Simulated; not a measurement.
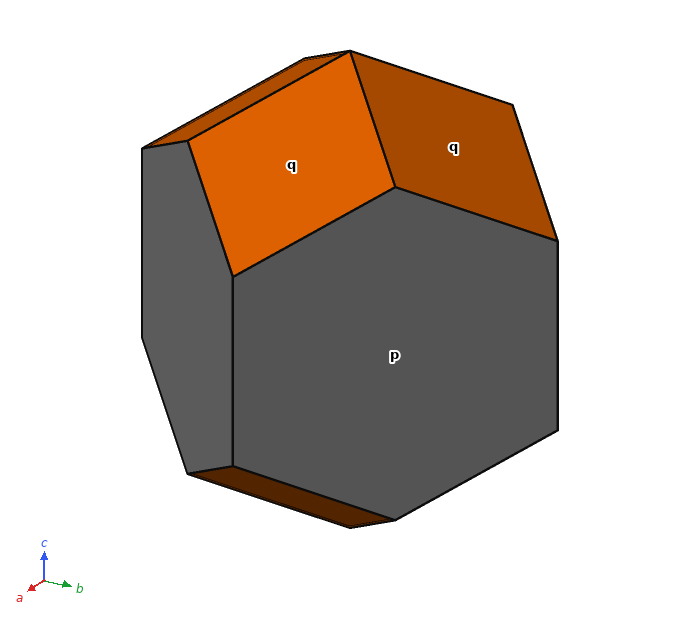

BFDH (Bravais–Friedel–Donnay–Harker) growth shape, computed from the cell and space group alone: each face lies at a distance from the centre proportional to 1/d(hkl), with d taken for the first order that the space group does not extinguish. It ignores bonding, solvent and kinetics. Faces of one form share a colour. Cell of VO₂: space group P4_2/mnm (No. 136), a = 4.610 Å, b = 4.610 Å, c = 3.030 Å, α = 90.00°, β = 90.00°, γ = 90.00°. Source: the end point of a relaxation (final pressure about -8.6 GPa) with the program, DFT, PAW plane waves, pbe+U; the starting structure was generated, so it need not be a known form of this composition. Forms under 0.4 % of the area are left out.

**Index the forms that can be seen.**

grey (p): {110} (d = 3.26 Å, 58 % of the area); orange (q): {101} (d = 2.53 Å, 42 % of the area).

The run behind this (6 atoms in its input) took 4.2 min (wall time) on 2 threads of Intel Xeon Platinum 8259CL (Skylake/Cascade Lake), with a peak memory of 0.77 GiB. The host was shared with other jobs. The program was a development build.
